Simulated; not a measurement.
**Run report: CeRh$_{2}$Si$_{2}$, band-structure calculation (part 2 of 2)**

The same run, continued: CeRh$_{2}$Si$_{2}$ (I4/mmm, 5 atoms in the cell); DFT with r2SCAN, PAW plane waves, no spin polarisation; cutoff 500 eV, 6×6×6 k-mesh, Fermi–Dirac smearing. The structure is a generated one, with these elements put on the sites of a known structure type; it need not be a known phase.

Geometry of the input (Å; fractional positions):
```
0.0000  4.1903  0.0000
4.1903  0.0000  0.0000
2.0951  2.0951  -4.7674
Ce 0.0000  0.0000  0.0000
Rh 0.7500  0.2500  0.5000
Rh 0.2500  0.7500  0.5000
Si 0.3540  0.3540  0.2920
Si 0.6460  0.6460  0.7080
```

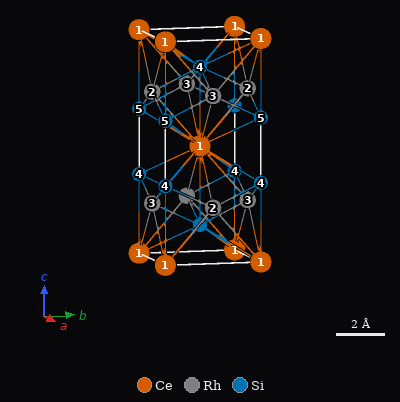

Figure 1. The structure as given in the input (ball-and-stick view of the cell 2 times as large as that of the calculation, set on its symmetry axes, seen slightly off an axis; atoms are numbered from 1 in the order of the input).

## What the program printed, continued
```
SCF iter   1: F=-20703.165714 eV  HF=-20702.694339 eV  |F-HF|=4.71e-1  |Δ(HF+E_count)|=         —  Δρ=2.98e-2  dr2=4.69e-2  dr2_τ=4.10e-2  ethr=9.09e-5  ⟨swp⟩=2.0  Hψ=5375  notcnv=0
preconditioner: auto → Kerker (q_TF=auto, 2.536 Å⁻¹)  [metal: Δε(μ)=0.018 eV  Ē_g=7.147 eV  σ=0.100 eV  W_gap=0.04  n_scr=30 (ndim 8)  ℏωp=24.4 eV  f_vac=0.002  D(μ)=7.04/eV (n_scr^D=92)]
SCF iter   2: F=-20703.082121 eV  HF=-20703.059790 eV  |F-HF|=2.23e-2  |Δ(HF+E_count)|=   3.65e-1  Δρ=1.85e-2  dr2=1.20e-1  dr2_τ=4.45e-2  ethr=8.68e-5  ⟨swp⟩=2.0  Hψ=1825  notcnv=0  recentre
SCF iter   3: F=-20702.912286 eV  HF=-20703.097507 eV  |F-HF|=1.85e-1  |Δ(HF+E_count)|=   3.77e-2  Δρ=2.06e-2  dr2=2.97e-1  dr2_τ=3.28e-2  ethr=8.68e-5  ⟨swp⟩=2.1  Hψ=1458  notcnv=0
SCF iter   4: F=-20703.185854 eV  HF=-20703.188197 eV  |F-HF|=2.34e-3  |Δ(HF+E_count)|=   9.07e-2  Δρ=1.68e-3  dr2=3.25e-3  dr2_τ=3.62e-4  ethr=8.68e-5  ⟨swp⟩=2.0  Hψ=1830  notcnv=0
SCF iter   5: F=-20703.188517 eV  HF=-20703.188626 eV  |F-HF|=1.09e-4  |Δ(HF+E_count)|=   4.29e-4  Δρ=5.79e-4  dr2=3.53e-4  dr2_τ=2.87e-5  ethr=6.02e-6  ⟨swp⟩=1.0  Hψ=1134  notcnv=0
SCF iter   6: F=-20703.188687 eV  HF=-20703.188810 eV  |F-HF|=1.23e-4  |Δ(HF+E_count)|=   1.84e-4  Δρ=3.93e-4  dr2=1.52e-4  dr2_τ=4.09e-6  ethr=6.54e-7  ⟨swp⟩=2.7  Hψ=1733  notcnv=0
SCF iter   7: F=-20703.188758 eV  HF=-20703.188823 eV  |F-HF|=6.52e-5  |Δ(HF+E_count)|=   1.31e-5  Δρ=2.52e-4  dr2=7.07e-5  dr2_τ=1.28e-6  ethr=2.81e-7  ⟨swp⟩=1.8  Hψ=1172  notcnv=0
SCF iter   8: F=-20703.188779 eV  HF=-20703.188818 eV  |F-HF|=3.88e-5  |Δ(HF+E_count)|=   5.31e-6  Δρ=1.94e-4  dr2=4.09e-5  dr2_τ=4.19e-7  ethr=1.31e-7  ⟨swp⟩=1.0  Hψ=991  notcnv=0
SCF iter   9: F=-20703.188815 eV  HF=-20703.188817 eV  |F-HF|=2.55e-6  |Δ(HF+E_count)|=   4.49e-7  Δρ=5.30e-5  dr2=2.77e-6  dr2_τ=5.39e-8  ethr=7.57e-8  ⟨swp⟩=1.4  Hψ=1003  notcnv=0
SCF iter  10: F=-20703.188817 eV  HF=-20703.188817 eV  |F-HF|=5.65e-8  |Δ(HF+E_count)|=   1.63e-8  Δρ=9.02e-6  dr2=1.10e-7  dr2_τ=7.76e-9  ethr=5.14e-9  ⟨swp⟩=1.7  Hψ=1058  notcnv=0
SCF iter  11: F=-20703.188817 eV  HF=-20703.188817 eV  |F-HF|=1.77e-8  |Δ(HF+E_count)|=   3.03e-8  Δρ=5.58e-6  dr2=2.42e-8  dr2_τ=3.57e-10  ethr=1.85e-10  ⟨swp⟩=4.2  Hψ=3343  notcnv=0
SCF 1, on 33 bands, converged in 11 iterations: F = -20703.188817 eV; the run's SCF on all bands comes behind
  greatest PAW one-centre occupation: 1.000 electrons in one spin orbital (limit 2), on the Rh atom at site 2 (counted from 0), in its partial waves of l = 1
The result of the SCF on 33 bands, without a stress, told ahead of the SCF on all bands, whose result is the run's:
SCF converged after 11 iterations
Free energy (F): -20703.188817 eV
Harris-Foulkes:  -20703.188817 eV  (|F-HF|=1.77e-8)
Internal energy: -20702.954515 eV  (E = F + TS)
E sigma→0 (E₀):  -20703.071666 eV
Entropy (-TS):   -0.234302 eV (-46.860 meV/atom)
Fermi energy:    16.226899 eV
--- Per-component energies (eV) ---
  E_band       = -341.812856
  E_kinetic    = 1618.569393
  E_local      = -5314.429055  (includes V_loc(G=0)·N_el)
  E_nonlocal   = 708.472251
  E_hartree    = 2054.913481
  E_xc         = -765.058354
  E_vxc        = -1020.038157  (∫ρ·V_xc dr)
  E_paw        = -13741.764871  (= ΣΔE_a)
  E_vpaw       = -507.060835  (= ΣTr[D̂ρ^β])
  E_aug_tail   = 0.001342  (compensation charges beyond the density's cutoff)
  E_vtau       = 62.844736  (kinetic-family band-sum trace: ∫τ·v_τ [+ j·A + Jᵃ·Aᵃ] dr)
  E_ewald      = -5262.848294
  E_core_change = -0.810408  (= ΣΔE_core)
  E_smearing   = -0.234302  (= −TS)
  E_closure    = -0.000000  (closes the sum)
  Σ components = -20703.188817   (vs F -20703.188817, Δ=0.00e0)
--- Forces (eV/Å), atoms counted from 1 ---
  atom   1  Ce    -0.00000000     0.00000000     0.00000000
  atom   2  Rh     0.00000000     0.00000000     0.00000000
  atom   3  Rh     0.00000000     0.00000000    -0.00000000
  atom   4  Si     0.00000000     0.00000000     2.73665673
  atom   5  Si     0.00000000     0.00000000    -2.73665673
  max |Σ_I F_I| component: 7.10e-30 eV/Å
--- Band table (eV; the first three rows and the last of 30) ---
  k-point 0: bands = ["-65.1353", "-65.1100", "-32.4342", "-32.4342", "-32.2804", "-32.2804", "-32.1233", "-32.0881", "-19.6981", "-2.2261", "-1.9963", "-1.9963", "4.8242", "7.2469", "9.7670", "10.7520", "11.1399", "11.1399", "12.8778", "12.8778", "13.6328", "13.7993", "13.8202", "14.3669", "14.3669", "15.0636", "15.4477", "15.6822", "16.3741", "16.3741", "16.6812", "16.8297", "16.8612"]
  k-point 1: bands = ["-65.1353", "-65.1100", "-32.4342", "-32.4342", "-32.2804", "-32.2804", "-32.1236", "-32.0880", "-19.6966", "-2.2598", "-1.9932", "-1.9932", "5.0460", "7.0185", "9.9483", "10.7623", "11.0549", "11.0549", "12.7977", "12.7977", "13.2183", "13.2868", "13.8065", "14.5864", "14.5864", "15.4476", "15.6003", "16.0586", "16.4370", "16.4370", "16.7809", "16.8443", "16.8822"]
  k-point 2: bands = ["-65.1353", "-65.1100", "-32.4343", "-32.4343", "-32.2804", "-32.2804", "-32.1240", "-32.0879", "-19.6937", "-2.3249", "-1.9871", "-1.9871", "5.5870", "6.6038", "10.0760", "10.7829", "10.9054", "10.9054", "12.4418", "12.6473", "12.6473", "12.8225", "13.8066", "15.0321", "15.0321", "15.4474", "16.3744", "16.5575", "16.5575", "16.5967", "16.9299", "16.9567", "17.1080"]
  k-point 29: bands = ["-65.1224", "-65.1224", "-32.4569", "-32.4567", "-32.2647", "-32.2647", "-32.1047", "-32.1045", "-19.6666", "-2.2356", "-2.2133", "-2.1932", "6.6923", "8.1677", "9.5268", "9.7047", "11.6722", "11.7407", "11.8521", "12.7898", "12.8248", "12.9838", "13.4374", "13.6451", "13.6649", "15.0652", "15.4695", "16.1610", "16.1660", "16.6096", "16.6460", "16.7167", "16.7472"]
Of that result alone: the bands leave out some 2.753e-3 electrons a cell, over the threshold 1e-3 (by scf.eigensolver.empty_state_threshold): the first level above them, at 16.7832 eV, would hold 7.648e-3 of 2 at k-index 28, k = (-0.5000, -0.5000, 0.0000) — in the run's first SCF, on fewer bands than the run's own 37
Bands: 37, of which v1, the nominal top of the filled ones, is band 27 counted from 1 (26 counted from 0)
Initial density: handed on by an earlier stage of this run
iter 1 solved again at ethr=1.53e-6 eV; its pass at ethr=3.10e-3 eV (dr2=8.25e-4 eV) is discarded
SCF iter   1: F=-20703.189112 eV  HF=-20703.189127 eV  |F-HF|=1.50e-5  |Δ(HF+E_count)|=         —  Δρ=1.21e-4  dr2=1.59e-5  dr2_τ=1.06e-7  ethr=1.53e-6  ⟨swp⟩=3.0  Hψ=7076  notcnv=0
preconditioner: auto → Kerker (q_TF=auto, 2.536 Å⁻¹)  [metal: Δε(μ)=0.011 eV  Ē_g=7.648 eV  σ=0.100 eV  W_gap=0.03  n_scr=30 (ndim 8)  ℏωp=24.4 eV  f_vac=0.002  D(μ)=6.91/eV (n_scr^D=76)]
SCF iter   2: F=-20703.188717 eV  HF=-20703.189141 eV  |F-HF|=4.24e-4  |Δ(HF+E_count)|=   1.38e-5  Δρ=6.19e-4  dr2=4.40e-4  dr2_τ=4.68e-6  ethr=2.94e-8  ⟨swp⟩=2.0  Hψ=1855  notcnv=0
SCF iter   3: F=-20703.189127 eV  HF=-20703.189127 eV  |F-HF|=2.23e-7  |Δ(HF+E_count)|=   1.41e-5  Δρ=3.14e-5  dr2=8.76e-7  dr2_τ=4.97e-9  ethr=2.94e-8  ⟨swp⟩=2.0  Hψ=1710  notcnv=0
SCF iter   4: F=-20703.189127 eV  HF=-20703.189127 eV  |F-HF|=3.25e-7  |Δ(HF+E_count)|=   5.87e-7  Δρ=1.74e-5  dr2=3.55e-7  dr2_τ=1.34e-8  ethr=1.62e-9  ⟨swp⟩=1.3  Hψ=1126  notcnv=0
SCF iter   5: F=-20703.189127 eV  HF=-20703.189127 eV  |F-HF|=5.38e-9  |Δ(HF+E_count)|=   7.10e-9  Δρ=2.94e-6  dr2=7.65e-9  dr2_τ=5.08e-10  ethr=1.85e-10  ⟨swp⟩=6.9  Hψ=6899  notcnv=0
SCF 2 converged in 5 iterations: F = -20703.189127 eV  dr2 = 7.65e-9
NSCF: frozen V_eff on 141 k-points
SCF converged after 16 iterations (11 of them on 33 bands)
Free energy (F): -20703.189127 eV
Harris-Foulkes:  -20703.189127 eV  (|F-HF|=5.38e-9)
Internal energy: -20702.952789 eV  (E = F + TS)
E sigma→0 (E₀):  -20703.070958 eV
Entropy (-TS):   -0.236339 eV (-47.268 meV/atom)
Fermi energy:    16.226857 eV
--- Per-component energies (eV) ---
  E_band       = -341.808098
  E_kinetic    = 1618.568794
  E_local      = -5314.429437  (includes V_loc(G=0)·N_el)
  E_nonlocal   = 708.477684
  E_hartree    = 2054.910932
  E_xc         = -765.057619
  E_vxc        = -1020.037044  (∫ρ·V_xc dr)
  E_paw        = -13741.765783  (= ΣΔE_a)
  E_vpaw       = -507.061210  (= ΣTr[D̂ρ^β])
  E_aug_tail   = 0.001342  (compensation charges beyond the density's cutoff)
  E_vtau       = 62.844643  (kinetic-family band-sum trace: ∫τ·v_τ [+ j·A + Jᵃ·Aᵃ] dr)
  E_ewald      = -5262.848294
  E_core_change = -0.810408  (= ΣΔE_core)
  E_smearing   = -0.236339  (= −TS)
  E_closure    = -0.000000  (closes the sum)
  Σ components = -20703.189127   (vs F -20703.189127, Δ=0.00e0)
--- Forces (eV/Å), atoms counted from 1 ---
  atom   1  Ce    -0.00000000     0.00000000     0.00000000
  atom   2  Rh     0.00000000     0.00000000     0.00000000
  atom   3  Rh     0.00000000     0.00000000    -0.00000000
  atom   4  Si     0.00000000     0.00000000     2.73666801
  atom   5  Si     0.00000000     0.00000000    -2.73666801
  max |Σ_I F_I| component: 7.10e-30 eV/Å
--- Stress (GPa, compression-positive) ---
        6.969411       0.000000       0.000000
        0.000000       6.969411       0.000000
        0.000000       0.000000      13.680322
  P = ⅓ Tr σ = 9.2064 GPa (92.064 kbar)
--- Band table (eV; the first three rows and the last of 30) ---
  k-point 0: bands = ["-65.1352", "-65.1100", "-32.4341", "-32.4341", "-32.2804", "-32.2804", "-32.1232", "-32.0880", "-19.6980", "-2.2262", "-1.9963", "-1.9963", "4.8243", "7.2469", "9.7670", "10.7521", "11.1400", "11.1400", "12.8778", "12.8778", "13.6329", "13.7994", "13.8202", "14.3669", "14.3669", "15.0636", "15.4477", "15.6823", "16.3749", "16.3749", "16.6824", "16.8298", "16.8602", "16.9424", "16.9424", "19.5674", "19.7579"]
  k-point 1: bands = ["-65.1352", "-65.1100", "-32.4341", "-32.4341", "-32.2804", "-32.2804", "-32.1235", "-32.0880", "-19.6966", "-2.2599", "-1.9932", "-1.9932", "5.0460", "7.0186", "9.9483", "10.7623", "11.0550", "11.0550", "12.7977", "12.7977", "13.2183", "13.2869", "13.8065", "14.5864", "14.5864", "15.4476", "15.6003", "16.0590", "16.4378", "16.4378", "16.7817", "16.8444", "16.8811", "16.9843", "16.9843", "19.4124", "20.0097"]
  k-point 2: bands = ["-65.1352", "-65.1100", "-32.4342", "-32.4342", "-32.2803", "-32.2803", "-32.1239", "-32.0878", "-19.6937", "-2.3251", "-1.9870", "-1.9870", "5.5870", "6.6038", "10.0760", "10.7830", "10.9055", "10.9055", "12.4418", "12.6474", "12.6474", "12.8225", "13.8067", "15.0321", "15.0321", "15.4475", "16.3755", "16.5584", "16.5584", "16.5968", "16.9288", "16.9568", "17.1074", "17.1074", "17.1810", "19.1187", "20.5113"]
  k-point 29: bands = ["-65.1223", "-65.1223", "-32.4568", "-32.4566", "-32.2646", "-32.2646", "-32.1046", "-32.1044", "-19.6666", "-2.2356", "-2.2133", "-2.1933", "6.6923", "8.1677", "9.5268", "9.7048", "11.6723", "11.7408", "11.8521", "12.7898", "12.8248", "12.9838", "13.4375", "13.6451", "13.6650", "15.0652", "15.4695", "16.1611", "16.1661", "16.6103", "16.6467", "16.7180", "16.7471", "16.7966", "16.8243", "16.8955", "19.2983"]
--- Löwdin populations: 5 sites ---
  site symbol       q [e]
     0     Ce     11.8270
     1     Rh     16.8477
     2     Rh     16.8477
     3     Si      4.0542
     4     Si      4.0542
  spilling = 0.006835 (of n_electrons = 54.000000)
--- Bader charges: 5 sites ---
  site symbol  charge [e]  shift [e]
     0     Ce      1.5998     0.0000
     1     Rh     -1.3301     0.0265
     2     Rh     -1.3301     0.0265
     3     Si      0.5302     0.0265
     4     Si      0.5302     0.0265
  estimated error of the sums over rays = 9.1e-4 e
```

## Results in brief

```csv
quantity,value
outcome,converged
space group (tolerance 0.01 Å),I4/mmm (139)
electrons treated,54
free energy,−20703.1891 eV
Fermi energy,16.227 eV
pressure,9.21 GPa
electronic character,metal
largest force (length of the vector),2.737 eV/Å
hardware,"1 thread of Arm Neoverse V1, 24 GiB of memory available, shared host"
wall time,90 s
peak memory,0.67 GiB
```

## Remarks

The f shell of Ce is treated without spin polarisation, U or localised f states, so volume, moduli and energies can differ much from those of the real material.
